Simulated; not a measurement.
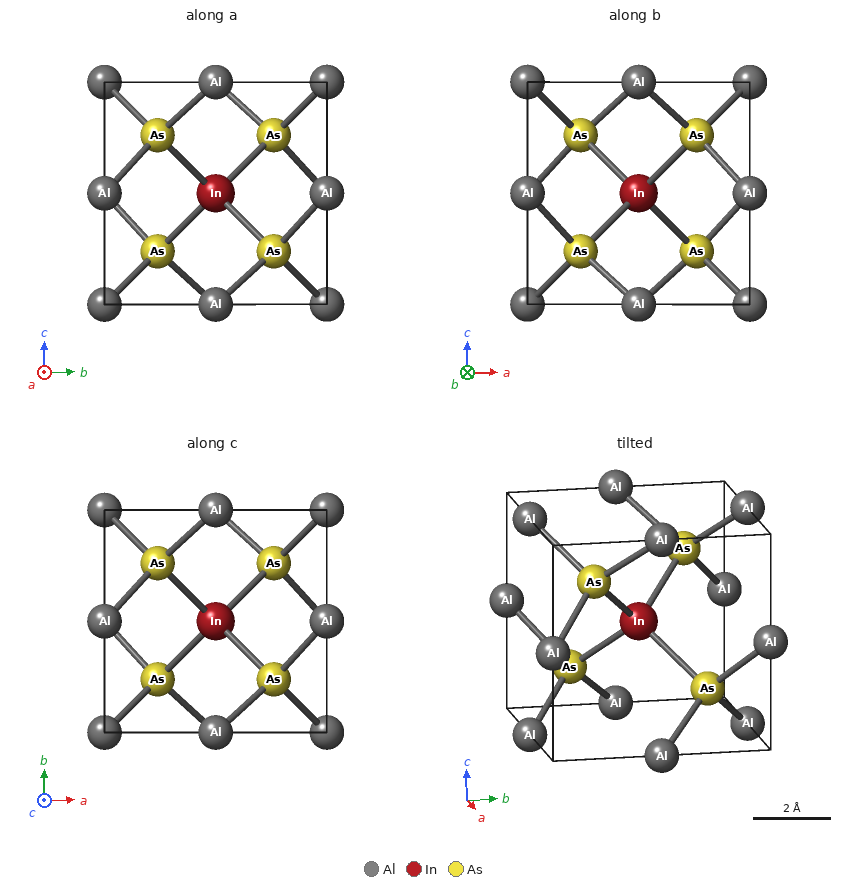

Ball-and-stick model, viewed along the a axis, along the b axis, along the c axis and slightly off an axis. The edges of the unit cell are marked.

Lattice parameters: a = 5.8358 Å, b = 5.8383 Å, c = 5.8359 Å, α = 89.981°, β = 90.012°, γ = 89.988°.

**Set out the cell and atoms as a CIF in P1 with every atom of the cell, with free fractional coordinates to two decimals.**

```cif
data_structure
_symmetry_space_group_name_H-M 'P 1'
_symmetry_Int_Tables_number 1
_cell_length_a 5.8358
_cell_length_b 5.8383
_cell_length_c 5.8359
_cell_angle_alpha 89.981
_cell_angle_beta 90.012
_cell_angle_gamma 89.988
_cell_volume 198.84
loop_
_atom_site_label
_atom_site_type_symbol
_atom_site_fract_x
_atom_site_fract_y
_atom_site_fract_z
_atom_site_occupancy
Al1 Al 0.00 0.00 0.50 1
Al2 Al 0.00 0.50 0.00 1
Al3 Al 0.50 0.00 0.00 1
In1 In 0.50 0.50 0.50 1
As1 As 0.76 0.24 0.76 1
As2 As 0.76 0.76 0.24 1
As3 As 0.24 0.24 0.24 1
As4 As 0.24 0.76 0.76 1
```

The structure comes from a structure type filled with these elements by a generator (whether the compound takes this form wasn't checked). It is drawn as it came out of a relaxation with the program, DFT PBE, scalar-relativistic, plane waves, PAW.

Cost: the PBE cell relaxation behind this (8 atoms in its input) took 8.3 s on 4 threads of Intel Xeon Platinum 8375C (Ice Lake), with a peak memory of 0.66 GiB. Launch command: `dft run input.yaml --threads 4 --pin off --max-ram 8192MiB --backend cpu --events-out ev --progress --plain --runs-dir out`. The host was shared, so the time is rough. The program was a development build.
